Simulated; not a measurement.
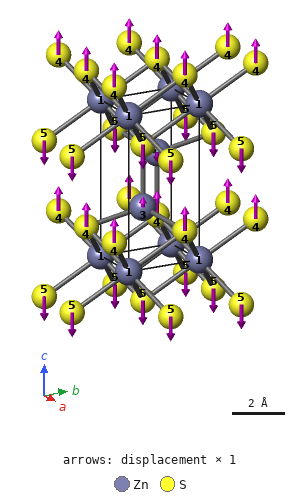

This is a relaxation of crystalline Zn3S2 (built on the A-type sesquioxide_164 type) (coarse preliminary run). The starting structure is drawn; purple arrows show the displacements (the part carried along by the change of the cell is left out), at their true length.

The picture is a ball-and-stick view of the cell of the calculation, seen slightly off an axis.

Case: anti-A-type sesquioxide type (P-3m1, No. 164).

The calculation used DFT PBE, scalar-relativistic, plane waves, PAW.

Input
```yaml
crystal:
  lattice:
    - [3.94043572, 0.0, 0.0]
    - [-1.97021786, 3.4125174355, 0.0]
    - [0.0, 0.0, 6.1306779095]
  atoms:
    - { symbol: Zn, position: [0.0, 0.0, 0.0] }
    - { symbol: Zn, position: [0.3333333333, 0.6666666667, 0.645] }
    - { symbol: Zn, position: [0.6666666667, 0.3333333333, 0.355] }
    - { symbol: S, position: [0.3333333333, 0.6666666667, 0.245] }
    - { symbol: S, position: [0.6666666667, 0.3333333333, 0.755] }
basis:
  ecutwfc: 420
kpoints:
  mp_grid: { grid: [6, 6, 4] }
hamiltonian:
  xc: pbe
scf:
  occupations: { method: gaussian, width: 0.1 }
  lower_state_search: "off"
output:
  forces: true
  stress: true
  eigenvalues: true
relax:
  adjacent_minimum: "off"
  f_tol: 0.04
  max_steps: 70
  cell: { stress_tol: 0.4 }
```

Question: Atoms of which element are displaced furthest, and by how much?

Answer: Sulfur: up to 0.97 Å, against 0.41 Å for zinc.

Question: What happened in the run?

Answer: After 16 accepted moves (19 points after the start) the energy has fallen by 284 meV per atom. Largest force component: 0.11 eV/Å at the start, 0.012 eV/Å at the end. The pressure goes from 11.11 to 0.04 GPa. The SCF was repeated 3 times at an unchanged geometry on a basis and grid sized afresh for the cell, which shifted the energy by 29.4 meV per atom at most. The largest moves relative to the cell, 0.97 Å, are those of S4 and S5. S5 goes along −c. By element the largest moves are S 0.97 Å, Zn 0.41 Å. The volume changes by +60.0 %, with a = b 3.940 → 3.909 Å (−0.8 %), c 6.131 → 9.964 Å (+62.5 %). Among the contacts that change: Zn1–S4 2.726 → 4.094 Å, Zn2–S4 2.452 → 2.602 Å, Zn2–S5 2.373 → 2.319 Å. Near contacts open: Zn1–S4 (2.73 → 4.09 Å), Zn1–S5 (2.73 → 4.09 Å). Among the angles between lasting bonds that change: Zn2–S4–Zn3 73.5° → 76.8°, S4–Zn3–S5 106.5° → 103.2°, Zn3–S4–Zn3 112.3° → 114.9°. The space group stays P-3m1 (No. 164). The run took of the order of 110 core-seconds on a shared host.
